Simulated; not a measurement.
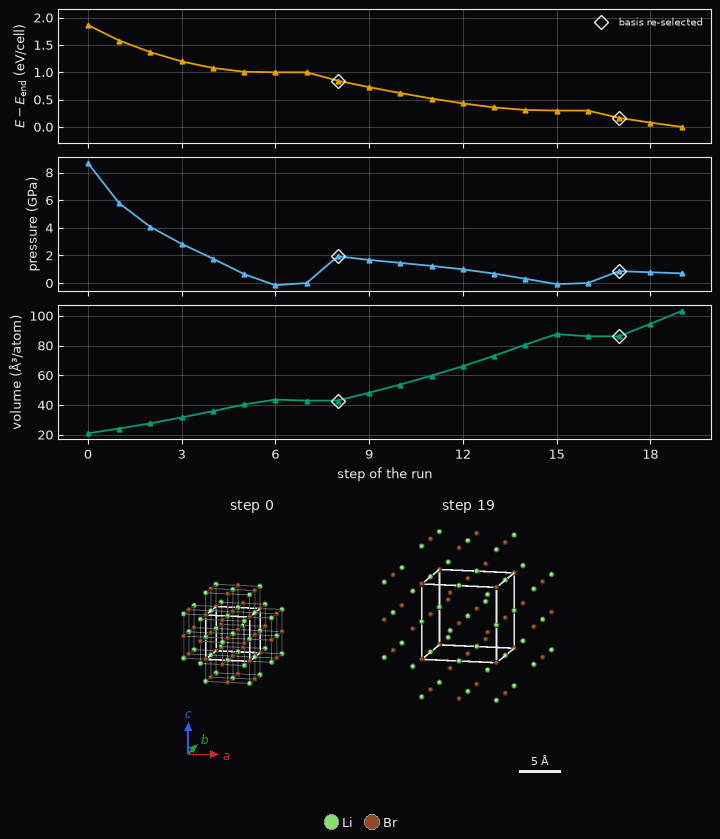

First and last geometry of a relaxation of solid LiBr (a generated structure, set up in Fm-3m), with the history of the run. A ball-and-stick model of the conventional cell (4 times the calculation's cell), seen slightly off an axis. Lengths and directions refer to the drawn axes.

These are results of an electronic-structure code, DFT PBE, scalar-relativistic, plane waves, PAW; settings changed, not measurements.

The input:
```yaml
crystal:
  lattice:
    - [0.0, 2.7556943316, 2.7556943316]
    - [2.7556943316, 0.0, 2.7556943316]
    - [2.7556943316, 2.7556943316, 0.0]
  atoms:
    - { symbol: Li, position: [0.5, 0.5, 0.5] }
    - { symbol: Br, position: [0.0, 0.0, 0.0] }
basis:
  ecutwfc: 420
kpoints:
  mp_grid: { grid: [8, 8, 8] }
hamiltonian:
  xc: pbe
scf:
  occupations: { method: fermi_dirac, width: 2.0 }
  max_iter: 50
output:
  forces: true
  eigenvalues: true
  stress: true
relax:
  adjacent_minimum: "off"
  f_tol: 0.01
  max_steps: 80
  cell: { stress_tol: 0.05 }
```

Command:
```bash
dft run input.yaml --threads 1 --pin off --max-ram 2560MiB --backend cpu --events-out ev --progress --plain --runs-dir out
```

Read the history and describe the run.

The run was cut off at its time limit before the relaxation converged, so the last structure is only a point on the way. The input was poor on purpose: a smearing of electronvolts. Over 17 accepted moves (19 points after the start) the energy falls by 1.865 eV per cell of the calculation. All forces vanish by symmetry, so only the cell relaxes. Pressure: 8.69 GPa at the start and 0.71 GPa at the end. At 2 points the geometry stayed and the basis and grid were re-selected for the new cell (energy shift of 0.154 eV per cell of the calculation at most each time). The atoms keep their places relative to the cell (all moves are under 0.005 Å). The volume changes by +393.1 %, with a = b = c 5.511 → 9.381 Å (+70.2 %). Near-neighbour distances that change, for instance: Li1–Br2 2.756 → 4.691 Å. Near contacts open: Li1–Br2 (2.76 → 4.69 Å). The space group stays Fm-3m (No. 225).

| step | E − E(0), meV/atom | pressure, GPa | volume, Å³/atom | note |
| --- | --- | --- | --- | --- |
| 0 | 0.00 | 8.69 | 20.926 |  |
| 1 | -141.72 | 5.79 | 24.138 |  |
| 2 | -248.26 | 4.07 | 27.663 |  |
| 3 | -332.57 | 2.84 | 31.619 |  |
| 4 | -392.73 | 1.77 | 35.823 |  |
| 5 | -427.19 | 0.65 | 40.383 |  |
| 6 | -432.20 | -0.15 | 43.626 |  |
| 7 | -432.51 | 0.01 | 42.972 |  |
| 8 | -509.33 | 1.94 | 42.972 | same geometry, new basis |
| 9 | -568.49 | 1.68 | 48.246 |  |
| 10 | -622.50 | 1.46 | 53.786 |  |
| 11 | -672.55 | 1.25 | 59.736 |  |
| 12 | -717.02 | 1.00 | 66.108 |  |
| 13 | -753.72 | 0.69 | 73.099 |  |
| 14 | -777.08 | 0.32 | 80.567 |  |
| 15 | -782.42 | -0.07 | 87.707 |  |
| 16 | -782.75 | 0.01 | 86.258 |  |
| 17 | -849.70 | 0.87 | 86.258 | same geometry, new basis |
| 18 | -892.50 | 0.79 | 94.582 |  |
| 19 | -932.46 | 0.71 | 103.198 |  |

The run behind this (2 atoms in its input) was stopped at its time limit after 45 s of wall time on one thread of Arm Neoverse V2, with a peak memory of 0.43 GiB. The host was shared, so the time is rough. The program was a development build.
